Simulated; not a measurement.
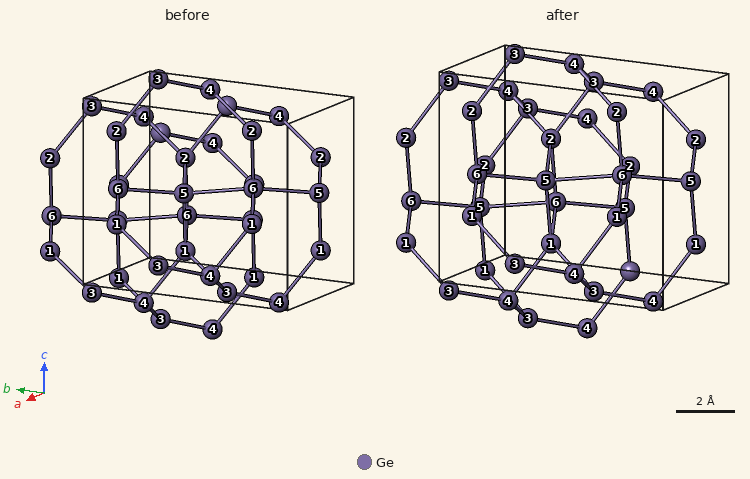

The structure of a crystal of Ge (a generated structure, set up in Cccm) (coarse preliminary run) before (left) and after (right) a relaxation, at one scale.

The picture is a ball-and-stick view of the conventional cell (2 times the calculation's cell), repeated 2 × 1 × 1 with one cell outlined, seen from a free direction. Lengths and directions refer to the drawn axes.

Method: DFT PBE, scalar-relativistic, plane waves, PAW. Settings: plane-wave cutoff 420 eV; k-point mesh 4 × 4 × 4; occupations gaussian; smearing width 0.1 eV; no spin polarisation; cell and atoms relaxed; force threshold 0.04 eV/Å; at most 70 steps.

Summarise the run.

The energy falls by 200 meV per atom in 5 accepted moves (9 points after the start). Largest force component: 0.57 eV/Å at the start, 0.0065 eV/Å at the end. Pressure: 13.65 GPa at the start and 0.06 GPa at the end. The line search rejected the trial steps at points 4, 7 of the run, counted from 0. At 2 points the geometry stayed and the basis and grid were re-selected for the new cell (energy shift of 4.9 meV per atom at most each time). The largest moves relative to the cell, 0.081 Å, are those of Ge3, Ge4, Ge5 and Ge6. Ge4 goes roughly along −a. Cell: a 4.741 → 4.699 Å (−0.9 %), b 8.153 → 8.948 Å (+9.7 %), c 6.670 → 7.508 Å (+12.6 %). Volume +22.5 %. Some distances before and after: Ge3–Ge4 2.546 → 2.780 Å, Ge3–Ge4 (another image) 2.404 → 2.581 Å, Ge1–Ge3 2.363 → 2.498 Å. Bond angles that change, for instance: Ge3–Ge2–Ge5 105.2° → 115.0°, Ge3–Ge2–Ge4 90.2° → 82.6°, Ge1–Ge3–Ge2 89.8° → 97.4°. The space group stays Cccm (No. 66).

The PBE cell relaxation behind this (6 atoms in its input) took 67 s of wall time on one thread of Intel Xeon Platinum 8488C (Sapphire Rapids), with a peak memory of 0.5 GiB. Command: `dft run input.yaml --threads 1 --pin off --max-ram 2560MiB --backend cpu --events-out ev --progress --plain --runs-dir out`. The host was shared, and the program was a development build.
